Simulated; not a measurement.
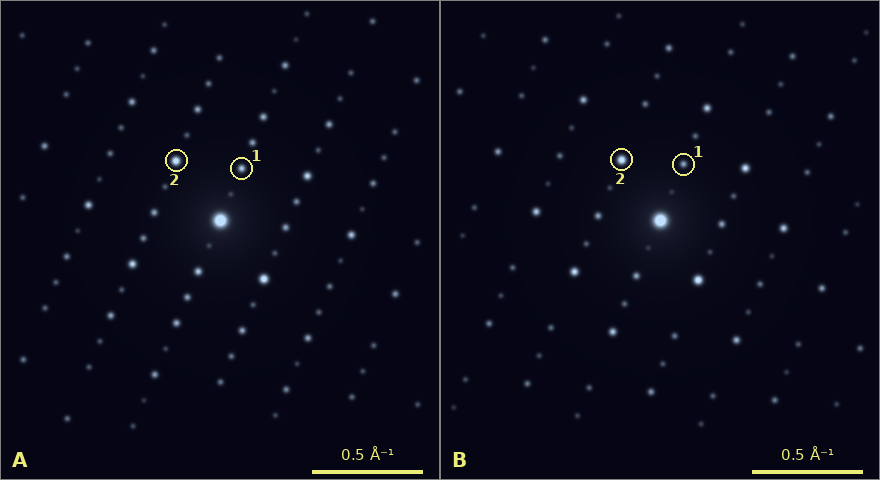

Kinematic electron diffraction patterns (120 kV, B = 0.5 Å², same scale) along [010] of the run's own cell, for the start and the end of one relaxation of CsYS2 with DFT, PAW plane waves, lda. k mesh 7×7×7. The start is a generated model structure, and the relaxation ends in the nearest stationary point of its symmetry, not necessarily the ground state. Spot 1 is 0 0 -2 and spot 2 is -1 0 -1 in both.

Start structure:

```yaml
crystal:
  lattice:
    - [4.32207, 0.00000, 0.00000]
    - [-2.16103, 3.74302, 0.00000]
    - [-2.16103, 1.24767, 7.22708]
  atoms:
    - { symbol: Y, position: [0.50000, 0.50000, 0.50000] }
    - { symbol: Cs, position: [0.00000, 0.00000, 0.00000] }
    - { symbol: S, position: [0.24260, 0.75740, 0.72780] }
    - { symbol: S, position: [0.75740, 0.24260, 0.27220] }
```

### Which pattern belongs to the start structure, and which to the relaxed one?

B is the start: its cell gives d(1) = 3.614 Å, d(2) = 3.080 Å and an angle of 55.4°. A is the relaxed structure, with d(1) = 3.921 Å (+8.5 %), d(2) = 2.979 Å (-3.3 %) and 59.6°.

### Name reflections whose intensity changes strongly on relaxation.

1 0 2, 1 0 -4 come into sight; 0 0 6 goes from 3 to 15 % of the strongest spot; 1 0 -5 goes from 3.8 to 16 % of the strongest spot; 0 0 3 goes from 3.6 to 15 % of the strongest spot.

### Summarise the relaxation behind the change.

The volume changed by -7.5 % to 27.03 Å³ an atom; with the mean shift removed, the atoms moved by up to 0.33 Å relative to the cell (S most); the space group stayed R-3m (No. 166); the free energy fell by 320 meV an atom. Relaxed cell: a = 3.990 Å, b = 3.990 Å, c = 8.174 Å, α = 75.87°, β = 104.13°, γ = 120.00°.

Time and hardware: the run behind this (4 atoms in its input) took 47 s of wall time on 2 threads of AMD EPYC 7R43 (Zen 3), with a peak memory of 0.53 GiB. Command: `dft run input.yaml --threads 2 --pin off --max-ram 3584MiB --backend cpu --events-out ev --progress --plain --runs-dir out`. The host was shared, so the time is rough. The program was a development build.
